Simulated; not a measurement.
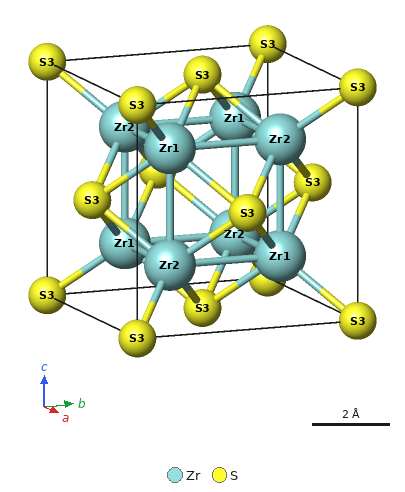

Fig. 1: The input geometry of run A (ball-and-stick view of the cell 4 times as large as that of the calculation, set on its symmetry axes, seen slightly off an axis; atoms are numbered from 1 in the order of the input). An atom can appear more than once, as a periodic image.

## Two runs on Zr2S

System: Zr2S (3 atoms in the cell).
Method of run A: DFT PBE, scalar-relativistic, plane waves, PAW, spin-polarised.

The structure was made by a generator, so it may or may not be a known phase. Text and figures count atoms from 1; the logs count them from 0 in places.

## The input, run A
```yaml
crystal:
  lattice:
    - [0.0, 3.0987843348, 3.0987843348]
    - [3.0987843348, 0.0, 3.0987843348]
    - [3.0987843348, 3.0987843348, 0.0]
  atoms:
    - { symbol: Zr, position: [0.25, 0.25, 0.25], spin: 1.0 }
    - { symbol: Zr, position: [0.75, 0.75, 0.75], spin: 1.0 }
    - { symbol: S, position: [0.0, 0.0, 0.0] }
basis:
  ecutwfc: 420
kpoints:
  mp_grid: { grid: [6, 6, 6] }
hamiltonian:
  xc: pbe
scf:
  occupations: { method: gaussian, width: 0.1 }
  lower_state_search: "off"
output:
  forces: true
  stress: true
  eigenvalues: true
  populations: true
magnetization:
  spin_polarized: true
```

Command:
```bash
dft run input.yaml --threads 1 --pin off --max-ram 2560MiB --backend cpu --events-out ev --progress --plain --runs-dir out
```

Hardware: 1 thread of Arm Neoverse V2, 24 GiB of memory available, shared host.

## Output, shortened to warnings, some set-up lines, iterations and results (run A)
```
WARN: the starting moments were not kept: the SCF closed with an absolute magnetisation of 9.0e-7 μB, where they sum to 2 μB in size (2 sites). That is at most 0.1 of that sum. Measured as dr2_m measures the in/out step, that magnetisation stands 6.9e-14 eV from none, at or under the dr2_threshold of 1.0e-7 eV: it is no larger than a step whose dr2_m would equal this threshold. The system may …
Basis set: ecut = 420 eV, 1211 PW (Γ), exchange–correlation on 60×60×60 points (8 copies of the dense FFT grid, shifted against one another)
Symmetry: 48 space group operations
k-points: 16 of 216
Initial density: superposition of atomic densities (chi_scale 0.1, normalization cell, long waves kept (reshape's long-wave potential 0.00 eV rms))
[...]
SCF iter   1: F=—  HF=-9271.987805 eV  |F-HF|=—  |Δ(HF+E_count)|=         —  Δρ=4.50e-2 (↑3.46e-2 ↓4.50e-2)  dr2=2.03e0  dr2_m=5.38e-1  M=0.391 μB ∫|m|=0.418 μB  β_m=0.30  …
SCF iter   2: F=—  HF=-9271.606894 eV  |F-HF|=—  |Δ(HF+E_count)|=   3.81e-1  Δρ=2.68e-2 (↑2.68e-2 ↓2.59e-2)  dr2=1.32e-1  dr2_m=3.14e-1  M=0.207 μB ∫|m|=0.238 μB  β_m=0.30  …
SCF iter   3: F=—  HF=-9271.678757 eV  |F-HF|=—  |Δ(HF+E_count)|=   7.19e-2  Δρ=2.02e-2 (↑2.02e-2 ↓1.82e-2)  dr2=6.45e-2  dr2_m=1.70e-1  M=0.136 μB ∫|m|=0.165 μB  β_m=0.30  …
SCF iter   4: F=—  HF=-9271.720937 eV  |F-HF|=—  |Δ(HF+E_count)|=   4.22e-2  Δρ=1.32e-2 (↑1.26e-2 ↓1.32e-2)  dr2=2.17e-3  dr2_m=9.01e-2  M=0.090 μB ∫|m|=0.115 μB  β_m=0.30  …
SCF iter   5: F=—  HF=-9271.743228 eV  |F-HF|=—  |Δ(HF+E_count)|=   2.23e-2  Δρ=9.65e-3 (↑9.16e-3 ↓9.65e-3)  dr2=1.50e-3  dr2_m=4.79e-2  M=0.059 μB ∫|m|=0.081 μB  β_m=0.30  …
SCF iter   6: F=—  HF=-9271.755098 eV  |F-HF|=—  |Δ(HF+E_count)|=   1.19e-2  Δρ=6.88e-3 (↑6.88e-3 ↓6.73e-3)  dr2=9.72e-5  dr2_m=2.52e-2  M=0.041 μB ∫|m|=0.059 μB  β_m=0.30  …
SCF iter   7: F=—  HF=-9271.761646 eV  |F-HF|=—  |Δ(HF+E_count)|=   6.55e-3  Δρ=4.98e-3 (↑4.98e-3 ↓4.89e-3)  dr2=6.29e-5  dr2_m=1.33e-2  M=0.029 μB ∫|m|=0.044 μB  β_m=0.65  …
SCF iter   8: F=—  HF=-9271.769215 eV  |F-HF|=—  |Δ(HF+E_count)|=   7.57e-3  Δρ=1.48e-4 (↑1.34e-4 ↓1.48e-4)  dr2=5.97e-6  dr2_m=9.97e-6  M=0.001 μB ∫|m|=0.003 μB  β_m=0.82  …
SCF iter   9: F=—  HF=-9271.769243 eV  |F-HF|=—  |Δ(HF+E_count)|=   2.82e-5  Δρ=5.30e-5 (↑4.86e-5 ↓5.30e-5)  dr2=2.11e-6  dr2_m=1.16e-6  M=0.000 μB ∫|m|=0.001 μB  β_m=0.91  …
SCF iter  10: F=—  HF=-9271.769245 eV  |F-HF|=—  |Δ(HF+E_count)|=   2.09e-6  Δρ=7.07e-6 (↑6.56e-6 ↓7.07e-6)  dr2=2.10e-7  dr2_m=4.10e-9  M=-0.000 μB ∫|m|=0.000 μB  β_m=0.96  …
SCF iter  11: F=-9271.769245 eV  HF=-9271.769245 eV  |F-HF|=2.34e-9  |Δ(HF+E_count)|=   3.70e-8  Δρ=1.83e-6 (↑1.83e-6 ↓1.39e-6)  dr2=7.64e-9  dr2_m=4.34e-10  M=-0.000 μB …
SCF iter  12: F=-9271.769245 eV  HF=-9271.769245 eV  |F-HF|=5.46e-12  |Δ(HF+E_count)|=   1.27e-9  Δρ=3.57e-7 (↑2.91e-7 ↓3.57e-7)  dr2=1.39e-10  dr2_m=3.60e-11  M=-0.000 μB …
SCF iter  13: F=-9271.769245 eV  HF=-9271.769245 eV  |F-HF|=1.82e-12  |Δ(HF+E_count)|=  6.00e-11  Δρ=6.64e-8 (↑6.64e-8 ↓6.05e-8)  dr2=4.82e-12  dr2_m=7.46e-13  M=0.000 μB …
SCF 1 converged in 13 iterations: F = -9271.769245 eV  dr2 = 4.82e-12
SCF converged after 13 iterations
Magnetization: 0.0000 μB (15.0000 up, 15.0000 down)
Absolute magnetization: 0.0000 μB (∫|ρ↑−ρ↓|, with the PAW one-centre terms)
Spin contamination: 0.0000 ħ² per cell (⟨S²⟩ above its minimum at these occupations)
Per-site moments (μB) at R_I (Å): [(8.194520455720206e-8, 1.106995706349251), (8.194520455706117e-8, 1.1069957063492508), (1.3450297272495893e-7, 1.1069957063492508)]
Free energy (F): -9271.769245 eV
Harris-Foulkes:  -9271.769245 eV  (|F-HF|=1.82e-12)
Internal energy: -9271.765516 eV  (E = F + TS)
E sigma→0 (E₀):  -9271.767381 eV
Entropy (-TS):   -0.003729 eV (-1.243 meV/atom)
Fermi energy:    14.188498 eV
--- Per-component energies (eV) ---
  E_band       = -168.436046
  E_kinetic    = 780.797997
  E_local      = -1403.557596  (includes V_loc(G=0)·N_el)
  E_nonlocal   = 189.621845
  E_hartree    = 452.157911
  E_xc         = -422.951465
  E_vxc        = -472.972595  (∫ρ·V_xc dr)
  E_paw        = -6509.204339  (= ΣΔE_a)
  E_vpaw       = -166.641551  (= ΣTr[D̂ρ^β])
  E_aug_tail   = 0.000051  (compensation charges beyond the density's cutoff)
  E_ewald      = -2358.629919
  E_smearing   = -0.003729  (= −TS)
  E_closure    = -0.000000  (closes the sum)
  Σ components = -9271.769245   (vs F -9271.769245, Δ=0.00e0)
--- Forces (eV/Å), atoms counted from 1 ---
  atom   1  Zr    -0.00000000    -0.00000000     0.00000000
  atom   2  Zr    -0.00000000    -0.00000000     0.00000000
  atom   3  S     -0.00000000     0.00000000    -0.00000000
  max |Σ_I F_I| component: 3.24e-17 eV/Å
--- Stress (GPa, compression-positive) ---
       -0.138033       0.000000       0.000000
        0.000000      -0.138033       0.000000
        0.000000       0.000000      -0.138033
  P = ⅓ Tr σ = -0.1380 GPa (-1.380 kbar)
--- Löwdin populations: 3 sites ---
  site symbol       q [e]    m [muB]
     0     Zr     11.8583     0.0000
     1     Zr     11.8583     0.0000
     2      S      6.0289     0.0000
  spilling = 0.008483 (of n_electrons = 30.000000)
```

For run B the input was changed thus:
```diff
-    - [0.0, 3.0987843348, 3.0987843348]
-    - [3.0987843348, 0.0, 3.0987843348]
-    - [3.0987843348, 3.0987843348, 0.0]
+    - [0.0, 3.18234727, 3.18234727]
+    - [3.18234727, 0.0, 3.18234727]
+    - [3.18234727, 3.18234727, 0.0]
-    - { symbol: Zr, position: [0.25, 0.25, 0.25], spin: 1.0 }
-    - { symbol: Zr, position: [0.75, 0.75, 0.75], spin: 1.0 }
+    - { symbol: Zr, position: [0.25, 0.25, 0.25] }
+    - { symbol: Zr, position: [0.75, 0.75, 0.75] }
-  populations: true
-magnetization:
-  spin_polarized: true
```

How does run B compare with run A?

With the same functional and potentials, run B lies 44.5 meV per atom higher. The pressure goes from −0.14 to −7.90 GPa. The volume per atom goes from 19.84 to 21.49 Å³. The SCF takes 6 iterations against 13. The plane waves at Γ go from 1211 to 1243. The two runs start from different initial densities, which also moves the count.

## Output, shortened to warnings, some set-up lines, iterations and results (run B)
```
Basis set: ecut = 420 eV, 1243 PW (Γ), exchange–correlation on 64×64×64 points (8 copies of the dense FFT grid, shifted against one another)
Symmetry: 48 space group operations
k-points: 16 of 216
Initial density: superposition of atomic densities (neutral atoms: chi_scale 0, normalization atom), corrected by the library's trained network
[...]
SCF iter   1: F=—  HF=-9271.636467 eV  |F-HF|=—  |Δ(HF+E_count)|=         —  Δρ=3.85e-3  dr2=4.16e-3  ethr=1.77e-3  ⟨swp⟩=4.9  Hψ=1304  notcnv=0
SCF iter   2: F=—  HF=-9271.635074 eV  |F-HF|=—  |Δ(HF+E_count)|=   1.39e-3  Δρ=1.89e-3  dr2=9.36e-4  ethr=1.39e-5  ⟨swp⟩=2.3  Hψ=631  notcnv=0
SCF iter   3: F=—  HF=-9271.635829 eV  |F-HF|=—  |Δ(HF+E_count)|=   7.55e-4  Δρ=1.54e-4  dr2=1.48e-5  ethr=3.12e-6  ⟨swp⟩=2.2  Hψ=407  notcnv=0
SCF iter   4: F=—  HF=-9271.635824 eV  |F-HF|=—  |Δ(HF+E_count)|=   4.50e-6  Δρ=5.11e-5  dr2=1.87e-6  ethr=4.93e-8  ⟨swp⟩=2.0  Hψ=438  notcnv=0
SCF iter   5: F=-9271.635824 eV  HF=-9271.635824 eV  |F-HF|=1.74e-8  |Δ(HF+E_count)|=   2.87e-7  Δρ=1.45e-5  dr2=8.22e-8  ethr=6.24e-9  ⟨swp⟩=2.0  Hψ=422  notcnv=0
SCF iter   6: F=-9271.635824 eV  HF=-9271.635824 eV  |F-HF|=6.15e-10  |Δ(HF+E_count)|=   9.83e-9  Δρ=4.47e-6  dr2=5.27e-9  ethr=2.74e-10  ⟨swp⟩=2.5  Hψ=1045  notcnv=0
SCF 1 converged in 6 iterations: F = -9271.635824 eV  dr2 = 5.27e-9
SCF converged after 6 iterations
Free energy (F): -9271.635824 eV
Harris-Foulkes:  -9271.635824 eV  (|F-HF|=6.15e-10)
Internal energy: -9271.627355 eV  (E = F + TS)
E sigma→0 (E₀):  -9271.631590 eV
Entropy (-TS):   -0.008469 eV (-2.823 meV/atom)
Fermi energy:    12.917566 eV
--- Per-component energies (eV) ---
  E_band       = -205.842065
  E_kinetic    = 774.093491
  E_local      = -1484.794891  (includes V_loc(G=0)·N_el)
  E_nonlocal   = 189.449318
  E_hartree    = 475.626467
  E_xc         = -420.440241
  E_vxc        = -469.575615  (∫ρ·V_xc dr)
  E_paw        = -6508.865175  (= ΣΔE_a)
  E_vpaw       = -166.268929  (= ΣTr[D̂ρ^β])
  E_aug_tail   = 0.000052  (compensation charges beyond the density's cutoff)
  E_ewald      = -2296.696377
  E_smearing   = -0.008469  (= −TS)
  E_closure    = 0.000000  (closes the sum)
  Σ components = -9271.635824   (vs F -9271.635824, Δ=0.00e0)
--- Forces (eV/Å), atoms counted from 1 ---
  atom   1  Zr    -0.00000000     0.00000000     0.00000000
  atom   2  Zr    -0.00000000    -0.00000000    -0.00000000
  atom   3  S     -0.00000000     0.00000000    -0.00000000
  max |Σ_I F_I| component: 1.85e-17 eV/Å
--- Stress (GPa, compression-positive) ---
       -7.896160       0.000000      -0.000000
        0.000000      -7.896160       0.000000
       -0.000000       0.000000      -7.896160
  P = ⅓ Tr σ = -7.8962 GPa (-78.962 kbar)
```

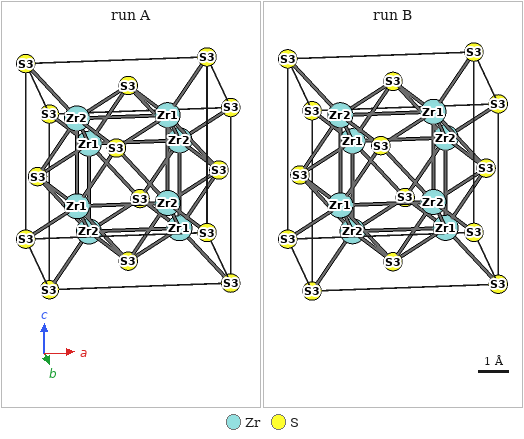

Fig. 2: The two input geometries at one scale (ball-and-stick view of the cell 4 times as large as that of the calculation, set on its symmetry axes, seen at an oblique angle). No atom moves by more than 0.005 Å relative to the cell. The volume changes by +8.3 %, with a = b = c 6.198 → 6.365 Å (+2.7 %). Among the contacts that change: Zr1–Zr2 3.099 → 3.182 Å, Zr1–S3 2.684 → 2.756 Å.

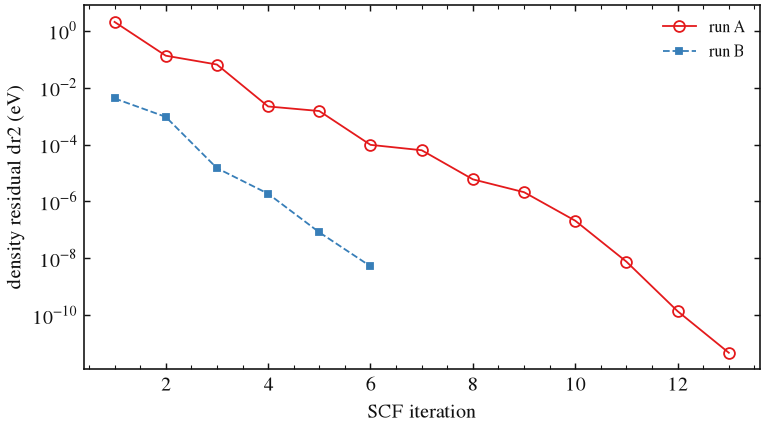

Fig. 3: Convergence of the two runs: density residual dr2 against the SCF iteration. Run A takes 13 iterations in all, and run B takes 6.

## The two runs side by side

```csv
quantity,run A,run B
outcome,converged,converged
free energy per atom (eV),−3090.5897,−3090.5453
"energy per atom, smearing taken to zero (eV)",−3090.5891,−3090.5439
gap on the mesh (eV),0.00,0.00
net moment of the cell (μB),0.00,–
absolute moment of the cell (μB),0.00,–
pressure (GPa),−0.14,−7.90
volume per atom (Å³),19.84,21.49
largest force (eV/Å),0.000,0.000
SCF iterations,13,6
irreducible k-points,16,16
plane waves at Γ,1211,1243
wall time (shared host),4.5 s,1.8 s
```

For run A: Warnings: starting moments were lost or changed. For run B: The cell is under a tension of 7.9 GPa at this level, so it is not at its volume of zero pressure.
